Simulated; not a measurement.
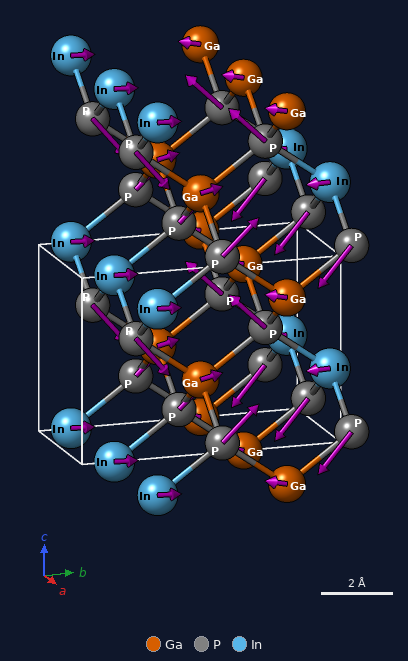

This is a relaxation of crystalline InGaP2 (a generated structure, set up in Pmn2_1). The starting structure is drawn; purple arrows show the displacements (the part carried along by the change of the cell is left out), 10 times their true length.

A ball-and-stick model of the cell of the calculation, repeated 2 × 1 × 2 with one cell outlined, seen slightly off an axis.

These are results of DFT, PBE, plane waves, PAW, not measurements.

The input:
```yaml
crystal:
  lattice:
    - [3.8448007499, 0.0, 0.0]
    - [0.0, 7.6896014999, 0.0]
    - [0.0, 0.0, 5.4373693652]
  atoms:
    - { symbol: Ga, position: [0.0, 0.625, 0.0] }
    - { symbol: P, position: [0.5, 0.625, 0.75] }
    - { symbol: Ga, position: [0.5, 0.375, 0.5] }
    - { symbol: P, position: [0.0, 0.375, 0.25] }
    - { symbol: In, position: [0.0, 0.125, 0.0] }
    - { symbol: P, position: [0.5, 0.125, 0.75] }
    - { symbol: In, position: [0.5, 0.875, 0.5] }
    - { symbol: P, position: [0.0, 0.875, 0.25] }
kpoints:
  mp_grid: { grid: [6, 4, 4] }
hamiltonian:
  xc: pbe
scf:
  occupations: { method: fermi_dirac, width: 0.02 }
relax:
  f_tol: 0.005
  cell: {}
```

Command:
```bash
dft run input.yaml --threads 4 --pin off --max-ram 6451MiB --backend cpu --events-out ev --progress --plain --runs-dir out
```

Question: Which element moves most?

Answer: Phosphorus: up to 0.16 Å, against 0.07 Å for indium.

Question: Describe the change and its energy.

Answer: Over 5 accepted moves (7 points after the start) the energy falls by 220 meV per atom. The largest force component goes from 1.6 to 0.0013 eV/Å. Pressure: 16.83 GPa at the start and 0.00 GPa at the end. The SCF was repeated twice at an unchanged geometry on a basis and grid sized afresh for the cell, which shifted the energy by 1.4 meV per atom at most. The largest moves relative to the cell, 0.16 Å, are those of P6 and P8. P6 goes along [0 1 −2]. By element the largest moves are P 0.16 Å, In 0.07 Å, Ga 0.07 Å. Cell: a 3.845 → 4.045 Å (+5.2 %), b 7.690 → 8.122 Å (+5.6 %), c 5.437 → 5.726 Å (+5.3 %). Volume +17.0 %. Near-neighbour distances that change, for instance: P2–In7 2.354 → 2.578 Å, In5–P8 2.354 → 2.569 Å, In5–P6 2.354 → 2.547 Å, Ga1–P2 2.354 → 2.427 Å. Bond angles that change, for instance: Ga3–P6–In7 109.5° → 116.2°, Ga1–P4–In5 109.5° → 103.9°, In5–P6–In5 109.5° → 105.1°. The space group stays Pmn2_1 (No. 31). The run took 55 s on 4 threads of Arm Neoverse V1, on a shared host, peak memory 0.62 GiB.
